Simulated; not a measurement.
System YbSe (space group P6_3/mmc, No. 194); source of the atomic positions: the end point of a relaxation at fixed volume with DFT PBEsol, scalar-relativistic, plane waves, PAW; the starting structure was generated, so it need not be a known form of this composition.

```
Yb Se
1.0
     3.95884    0.00000    0.00000
    -1.97942    3.42846    0.00000
     0.00000    0.00000    6.88222
Yb Se
2 2
Direct
  0.00000 0.00000 0.00000
  0.00000 0.00000 0.50000
  0.33333 0.66667 0.25000
  0.66667 0.33333 0.75000
```

Bonds are taken as Se–Yb below 3.2 Å. Atoms with one bond or none are removed and atoms with two bonds are replaced by edges, until no such atom is left.

What net does this leave?

The result is a binodal (6,6)-connected, three-periodic net: Se is a 6-connected node; Yb is a 6-connected node, in the ratio 1:1. It is the nia net, known from NiAs. It is a single net, without interpenetration.

| node | links | point symbol | coordination sequence |
| --- | --- | --- | --- |
| Se | 6 | 4⁹·6⁶ | 6 18 42 74 114 162 222 290 366 450 |
| Yb | 6 | 4¹²·6³ | 6 20 42 74 114 164 222 290 366 452 |

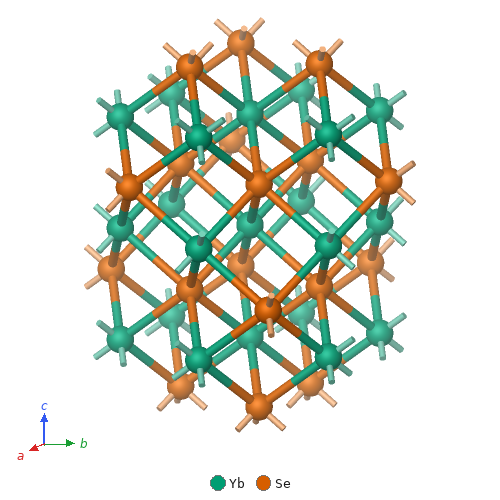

Nodes are coloured by topological kind. Short stubs are edges that leave the cut-out.

Run time: the PBEsol fixed-volume relaxation behind this (4 atoms in its input) took 17 s on 4 threads (processor not recorded). Launch command: `dft run input.yaml --threads 4 --pin off --max-ram 4096MiB --backend cpu --events-out ev --progress --plain --runs-dir out`. The program was a development build.
